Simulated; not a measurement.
## SnSeS: a changed input and its effect

System: SnSeS (P1, 15 atoms in the cell).
Method of run A: DFT PBE+D3(BJ), scalar-relativistic, plane waves, PAW, no spin polarisation.

The structure was built on a prototype by a generator; it need not be a known phase. Text and figures count atoms from 1; the logs count them from 0 in places.

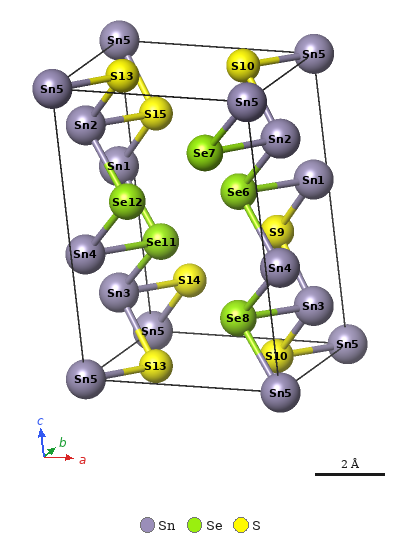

Fig. 1: The input geometry (ball-and-stick view of the cell of the calculation, seen slightly off an axis; atoms are numbered from 1 in the order of the input). Near neighbours in the crystal (not all of them lie inside the picture): Sn has 2 S at 2.58 to 2.64 Å and 4 Se at 2.69 to 2.74 Å; Sn has 3 S at 2.59 Å and 3 Se at 2.72 to 2.74 Å; Sn has 4 S at 2.57 to 2.62 Å and 2 Se at 2.71 to 2.72 Å; Se has 3 Sn at 2.69 to 2.74 Å; S has 3 Sn at 2.57 to 2.64 Å.

Input, run A:
```yaml
crystal:
  lattice:
    - [-0.0086299067, 0.0036771344, -5.931778001]
    - [-7.10711e-05, -6.5003039003, 0.003970007]
    - [-9.3862375343, 3.2500504179, -0.0153910952]
  atoms:
    - { symbol: Sn, position: [0.0008787257, 0.7995494814, 0.5998337825] }
    - { symbol: Sn, position: [0.0012165519, 0.4066084072, 0.8058587741] }
    - { symbol: Sn, position: [-0.0001809891, 0.6028540379, 0.197393543] }
    - { symbol: Sn, position: [0.0024154685, 0.1930107854, 0.3971074521] }
    - { symbol: Sn, position: [0.0038151228, -0.0020822443, -0.0002341456] }
    - { symbol: Se, position: [0.7313871274, 0.4663982904, 0.6014302781] }
    - { symbol: Se, position: [0.7295476333, 0.0667044488, 0.8008871453] }
    - { symbol: Se, position: [0.7297437812, 0.2650491294, 0.199420249] }
    - { symbol: S, position: [0.7566513925, 0.8656081262, 0.3978581419] }
    - { symbol: S, position: [0.7535489535, 0.6689476763, 0.0026061302] }
    - { symbol: Se, position: [0.272977178, 0.5327684958, 0.3972853093] }
    - { symbol: Se, position: [0.2730924651, 0.1342140633, 0.6013955576] }
    - { symbol: S, position: [0.2475581316, 0.3345725546, 1.0001085071] }
    - { symbol: S, position: [0.2494589242, 0.9307763354, 0.1958561469] }
    - { symbol: S, position: [0.2478895334, 0.7350204124, 0.8031931283] }
basis:
  ecutwfc: 420
kpoints:
  mp_grid: { grid: [6, 6, 4] }
  band_path:
    path: [[0.0, 0.0, 0.0], [0.0, 0.0, 0.5], [0.333333, -0.114583, -0.442708]]
    npoints: 1
hamiltonian:
  xc: pbe
  dispersion: d3bj
scf:
  occupations: { method: gaussian, width: 0.02 }
  n_extra_bands: 10
output:
  forces: true
  stress: true
  eigenvalues: true
  write_density: true
  write_potential: true
  elf: true
  volumetric_format: npy
```

Command:
```bash
dft run input.yaml --threads 4 --pin off --max-ram 10240MiB --backend cpu --events-out ev --progress --plain --runs-dir out
```

Hardware: 4 threads of Intel Xeon (Granite Rapids), 64 GiB of memory available, shared host.

Output, shortened to warnings, some set-up lines, iterations and results (run A):
```
Basis set: ecut = 420 eV, 7071 PW (Γ), exchange–correlation on 80×90×144 points (8 copies of the dense FFT grid, shifted against one another)
Symmetry: 1 space group operations
k-points: 76 of 144 (time reversal used)
Initial density: superposition of atomic densities (neutral atoms: chi_scale 0, normalization atom), corrected by the library's trained network
[...]
SCF iter   1: F=—  HF=-61986.991881 eV  |F-HF|=—  |Δ(HF+E_count)|=         —  Δρ=1.37e-3  dr2=5.49e-3  ethr=1.77e-3  ⟨swp⟩=6.5  Hψ=30021  notcnv=0  defer=1
SCF iter   2: F=—  HF=-61986.987564 eV  |F-HF|=—  |Δ(HF+E_count)|=   4.32e-3  Δρ=7.07e-4  dr2=1.36e-3  ethr=3.05e-6  ⟨swp⟩=2.1  Hψ=16285  notcnv=0  defer=340
SCF iter   3: F=—  HF=-61986.988268 eV  |F-HF|=—  |Δ(HF+E_count)|=   7.04e-4  Δρ=2.89e-4  dr2=2.52e-4  ethr=7.57e-7  ⟨swp⟩=2.0  Hψ=14064  notcnv=0  defer=340
SCF iter   4: F=—  HF=-61986.988262 eV  |F-HF|=—  |Δ(HF+E_count)|=   5.86e-6  Δρ=1.11e-4  dr2=3.23e-5  ethr=1.40e-7  ⟨swp⟩=2.0  Hψ=14064  notcnv=0  defer=340
SCF iter   5: F=—  HF=-61986.988470 eV  |F-HF|=—  |Δ(HF+E_count)|=   2.08e-4  Δρ=3.51e-5  dr2=9.07e-6  ethr=1.80e-8  ⟨swp⟩=2.0  Hψ=12164  notcnv=0  defer=340
SCF iter   6: F=—  HF=-61986.988471 eV  |F-HF|=—  |Δ(HF+E_count)|=   5.65e-7  Δρ=1.17e-5  dr2=7.10e-7  ethr=5.04e-9  ⟨swp⟩=2.6  Hψ=12226  notcnv=0  defer=340
SCF iter   7: F=—  HF=-61986.988471 eV  |F-HF|=—  |Δ(HF+E_count)|=   7.77e-7  Δρ=4.74e-6  dr2=2.02e-7  ethr=3.95e-10  ⟨swp⟩=2.0  Hψ=13152  notcnv=0  defer=340
SCF iter   8: F=-61986.988471 eV  HF=-61986.988471 eV  |F-HF|=7.72e-9  |Δ(HF+E_count)|=   4.14e-8  Δρ=1.91e-6  dr2=1.66e-8  ethr=5.56e-11  ⟨swp⟩=14.0  Hψ=66083  notcnv=0
SCF 1 converged in 8 iterations: F = -61986.988471 eV  dr2 = 1.66e-8
NSCF: frozen V_eff on 3 k-points
SCF converged after 8 iterations
Free energy (F): -61986.988471 eV
Harris-Foulkes:  -61986.988471 eV  (|F-HF|=7.72e-9)
Internal energy: -61986.988471 eV  (E = F + TS)
E sigma→0 (E₀):  -61986.988471 eV
Fermi energy:    8.020639 eV
--- Per-component energies (eV) ---
  E_band       = -2453.194156
  E_kinetic    = 2062.339816
  E_local      = -20054.539143  (includes V_loc(G=0)·N_el)
  E_nonlocal   = -2988.592170
  E_hartree    = 10337.973460
  E_xc         = -2911.317338
  E_vxc        = -1400.099650  (∫ρ·V_xc dr)
  E_paw        = -33266.532325  (= ΣΔE_a)
  E_vpaw       = -748.247956  (= ΣTr[D̂ρ^β])
  E_aug_tail   = -0.003024  (compensation charges beyond the density's cutoff)
  E_ewald      = -15161.138439
  E_disp       = -5.179309  (pairwise vdW)
  E_smearing   = -0.000000  (= −TS)
  E_closure    = -0.000000  (closes the sum)
  Σ components = -61986.988471   (vs F -61986.988471, Δ=0.00e0)
--- Forces (eV/Å), atoms counted from 1 ---
  atom   1  Sn    -0.00037505     0.00119525    -0.00094903
  atom   2  Sn     0.00096981    -0.00069083    -0.00040905
  atom   3  Sn    -0.00022481    -0.00078993    -0.00103108
  atom   4  Sn    -0.00071481    -0.00116121    -0.00200650
  atom   5  Sn    -0.00054078    -0.00096109     0.00156346
  atom   6  Se    -0.00072928     0.00007176     0.00039857
  atom   7  Se    -0.00033045     0.00033867     0.00018692
  atom   8  Se    -0.00030456     0.00034259    -0.00014754
  atom   9  S      0.00040311     0.00112923     0.00074706
  atom  10  S     -0.00038462     0.00060706     0.00019094
  atom  11  Se     0.00016470    -0.00033983     0.00005269
  atom  12  Se     0.00077620    -0.00004849    -0.00005790
  atom  13  S      0.00020080     0.00007631     0.00023460
  atom  14  S      0.00044077    -0.00003856     0.00076568
  atom  15  S      0.00064537     0.00026707     0.00046127
  max |Σ_I F_I| component: 3.60e-6 eV/Å
--- Stress (GPa, compression-positive) ---
       -0.004811       0.000914       0.000681
        0.000914      -0.004261      -0.003298
        0.000681      -0.003298       0.015502
  P = ⅓ Tr σ = 0.0021 GPa (0.021 kbar)
```

The input of run B differs as follows (lines with − go, lines with + come):
```diff
-  n_extra_bands: 10
+  n_extra_bands: 20
-  forces: true
-  stress: true
+magnetization:
+  noncollinear: true
+  spin_orbit: true
```

What does this change do to the results?

Spin–orbit coupling is switched on. The total energies belong to different models, so their difference says nothing on which is more stable or more accurate. The SCF takes 11 iterations against 8. On the same kind of shared host run B took about 7.8 times as long. The two runs start from different initial densities, which also moves the count.

Output, shortened to warnings, some set-up lines, iterations and results (run B):
```
Basis set: ecut = 420 eV, 7071 PW (Γ)
Symmetry: 1 space group operations + 1 with time reversal
k-points: 76 of 144 (time reversal used)
Initial density: superposition of atomic densities (chi_scale 0.1, normalization cell, long waves kept (reshape's long-wave potential 0.12 eV rms))
[...]
SCF iter   1: F=—  HF=-62000.814656 eV  |F-HF|=—  |Δ(HF+E_count)|=         —  Δρ=3.76e-2  dr2=1.00e1  dr2_m=0.00e0 (ungated)  ethr=3.10e-3  |M|=0.00e0 ∫|m|=0.00e0 μB  …
SCF iter   2: F=—  HF=-61999.405543 eV  |F-HF|=—  |Δ(HF+E_count)|=    1.41e0  Δρ=2.58e-2  dr2=3.79e0  dr2_m=0.00e0 (ungated)  ethr=3.10e-3  |M|=0.00e0 ∫|m|=0.00e0 μB  …
SCF iter   3: F=—  HF=-61998.544787 eV  |F-HF|=—  |Δ(HF+E_count)|=   8.61e-1  Δρ=7.20e-3  dr2=1.62e-1  dr2_m=0.00e0 (ungated)  ethr=2.10e-3  |M|=0.00e0 ∫|m|=0.00e0 μB  …
SCF iter   4: F=—  HF=-61998.531652 eV  |F-HF|=—  |Δ(HF+E_count)|=   1.31e-2  Δρ=1.84e-3  dr2=1.48e-2  dr2_m=0.00e0 (ungated)  ethr=9.00e-5  |M|=0.00e0 ∫|m|=0.00e0 μB  …
SCF iter   5: F=—  HF=-61998.537978 eV  |F-HF|=—  |Δ(HF+E_count)|=   6.33e-3  Δρ=6.18e-4  dr2=1.99e-3  dr2_m=0.00e0 (ungated)  ethr=8.25e-6  |M|=0.00e0 ∫|m|=0.00e0 μB  …
SCF iter   6: F=—  HF=-61998.540109 eV  |F-HF|=—  |Δ(HF+E_count)|=   2.13e-3  Δρ=2.37e-4  dr2=3.18e-4  dr2_m=0.00e0 (ungated)  ethr=1.11e-6  |M|=0.00e0 ∫|m|=0.00e0 μB  …
SCF iter   7: F=—  HF=-61998.540349 eV  |F-HF|=—  |Δ(HF+E_count)|=   2.40e-4  Δρ=8.60e-5  dr2=3.60e-5  dr2_m=0.00e0 (ungated)  ethr=1.77e-7  |M|=0.00e0 ∫|m|=0.00e0 μB  …
SCF iter   8: F=—  HF=-61998.540405 eV  |F-HF|=—  |Δ(HF+E_count)|=   5.65e-5  Δρ=3.21e-5  dr2=5.77e-6  dr2_m=0.00e0 (ungated)  ethr=2.00e-8  |M|=0.00e0 ∫|m|=0.00e0 μB  …
SCF iter   9: F=—  HF=-61998.540418 eV  |F-HF|=—  |Δ(HF+E_count)|=   1.27e-5  Δρ=1.10e-5  dr2=7.20e-7  dr2_m=0.00e0 (ungated)  ethr=3.21e-9  |M|=0.00e0 ∫|m|=0.00e0 μB  …
SCF iter  10: F=—  HF=-61998.540420 eV  |F-HF|=—  |Δ(HF+E_count)|=   1.86e-6  Δρ=4.44e-6  dr2=1.46e-7  dr2_m=0.00e0 (ungated)  ethr=5.56e-11  |M|=0.00e0 ∫|m|=0.00e0 μB  …
SCF iter  11: F=-61998.540420 eV  HF=-61998.540420 eV  |F-HF|=1.21e-9  |Δ(HF+E_count)|=   9.51e-8  Δρ=2.06e-6  dr2=2.60e-8  dr2_m=0.00e0 (ungated)  ethr=5.56e-11  |M|=0.00e0 …
SCF 1 converged in 11 iterations: F = -61998.540420 eV  dr2 = 2.60e-8
NSCF: frozen V_eff on 3 k-points
SCF converged after 11 iterations
Magnetization: |M| = 0.0000 μB,  M = (+0.0000, +0.0000, +0.0000) μB
Absolute magnetization: 0.0000 μB (∫|m|)
  site 0: m = (+0.0000, +0.0000, +0.0000) μB, |m| = 0.0000 μB  (R = 1.08 Å)
  site 1: m = (+0.0000, +0.0000, +0.0000) μB, |m| = 0.0000 μB  (R = 1.07 Å)
  site 2: m = (+0.0000, +0.0000, +0.0000) μB, |m| = 0.0000 μB  (R = 1.06 Å)
  site 3: m = (+0.0000, +0.0000, +0.0000) μB, |m| = 0.0000 μB  (R = 1.06 Å)
  site 4: m = (+0.0000, +0.0000, +0.0000) μB, |m| = 0.0000 μB  (R = 1.06 Å)
  site 5: m = (+0.0000, +0.0000, +0.0000) μB, |m| = 0.0000 μB  (R = 1.11 Å)
  site 6: m = (+0.0000, +0.0000, +0.0000) μB, |m| = 0.0000 μB  (R = 1.12 Å)
  site 7: m = (+0.0000, +0.0000, +0.0000) μB, |m| = 0.0000 μB  (R = 1.12 Å)
  site 8: m = (+0.0000, +0.0000, +0.0000) μB, |m| = 0.0000 μB  (R = 1.06 Å)
  site 9: m = (+0.0000, +0.0000, +0.0000) μB, |m| = 0.0000 μB  (R = 1.06 Å)
  site 10: m = (+0.0000, +0.0000, +0.0000) μB, |m| = 0.0000 μB  (R = 1.12 Å)
  site 11: m = (+0.0000, +0.0000, +0.0000) μB, |m| = 0.0000 μB  (R = 1.12 Å)
  site 12: m = (+0.0000, +0.0000, +0.0000) μB, |m| = 0.0000 μB  (R = 1.07 Å)
  site 13: m = (+0.0000, +0.0000, +0.0000) μB, |m| = 0.0000 μB  (R = 1.07 Å)
  site 14: m = (+0.0000, +0.0000, +0.0000) μB, |m| = 0.0000 μB  (R = 1.06 Å)
Free energy (F): -61998.540420 eV
Harris-Foulkes:  -61998.540420 eV  (|F-HF|=1.21e-9)
Internal energy: -61998.540420 eV  (E = F + TS)
E sigma→0 (E₀):  -61998.540420 eV
Fermi energy:    8.028660 eV
--- Per-component energies (eV) ---
  E_band       = -2451.893017
  E_kinetic    = 2063.419707
  E_local      = -20054.932455  (includes V_loc(G=0)·N_el)
  E_nonlocal   = -2986.436336
  E_hartree    = 10338.080022
  E_xc         = -2912.670099
  E_vxc        = -1400.548320  (∫ρ·V_xc dr)
  E_paw        = -33279.680485  (= ΣΔE_a)
  E_vpaw       = -749.556240  (= ΣTr[D̂ρ^β])
  E_aug_tail   = -0.003025  (compensation charges beyond the density's cutoff)
  E_ewald      = -15161.138439
  E_disp       = -5.179309  (pairwise vdW)
  E_smearing   = -0.000000  (= −TS)
  E_closure    = 0.000000  (closes the sum)
  Σ components = -61998.540420   (vs F -61998.540420, Δ=0.00e0)
```

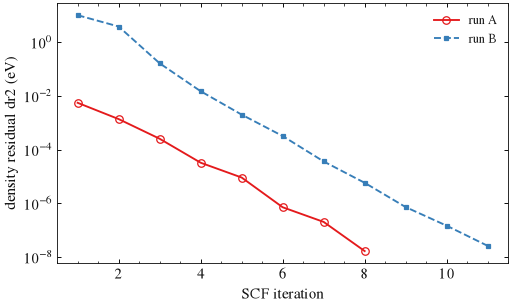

Fig. 2: Convergence of the two runs: density residual dr2 against the SCF iteration. Run A takes 8 iterations in all, and run B takes 11.

The two runs side by side:

```tsv
quantity	run A	run B
outcome	converged	converged
free energy per atom (eV)	−4132.4659	−4133.2360
gap on the mesh (eV)	0.74	0.73
pressure (GPa)	0.00	–
largest force (eV/Å)	0.002	–
SCF iterations	8	11
irreducible k-points	76	76
plane waves at Γ	7071	7071
net moment of the cell (μB)	–	0.00
absolute moment of the cell (μB)	–	0.00
wall time (shared host)	62 s	8.1 min
```
